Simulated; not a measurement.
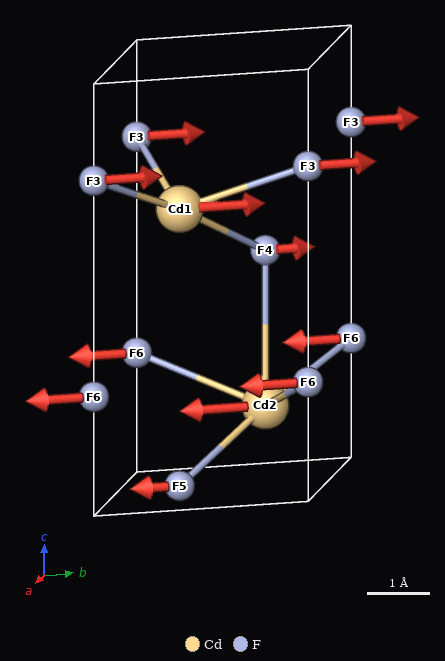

The lowest optical mode of crystalline CdF₂ (a generated structure), space group P6₃mc (No. 186), at the zone centre. Displacements are drawn as red arrows; their common scale and sign are arbitrary. Style: ball-and-stick. Shown: the cell of the calculation, slightly off an axis.

Method: DFT PBE+D3(BJ), scalar-relativistic, plane waves, PAW. Settings: plane-wave cutoff 420 eV; k-point mesh 6 × 6 × 4; occupations fixed; no spin polarisation.

Frequencies are those without the non-analytic (LO–TO) term.

> Is the structure stable against all modes at this point?

Yes: this softest mode has a real frequency, and so have all others here. That speaks for this wave vector alone: the rest of the zone isn't judged here. This is the E₂ mode (doubly degenerate; one member of the set is drawn) at 1.98 THz, the lowest optical level, Raman-active by symmetry. All motion is along b; atoms of one kind move against one another, with no net shift of any sublattice; it mainly bends the Cd–F bonds; the kinetic energy is shared as Cd 85 %, F 15 %.

The PBE+D3(BJ) phonon run behind this needed 5.6 min on one thread of Intel Xeon at 2.7 GHz, with a peak memory of 0.99 GiB. The command was `dft run input.yaml --threads 1 --pin off --max-ram 2560MiB --backend cpu --events-out ev --progress --plain --runs-dir out`. The host was shared with other jobs. The program was a development build.
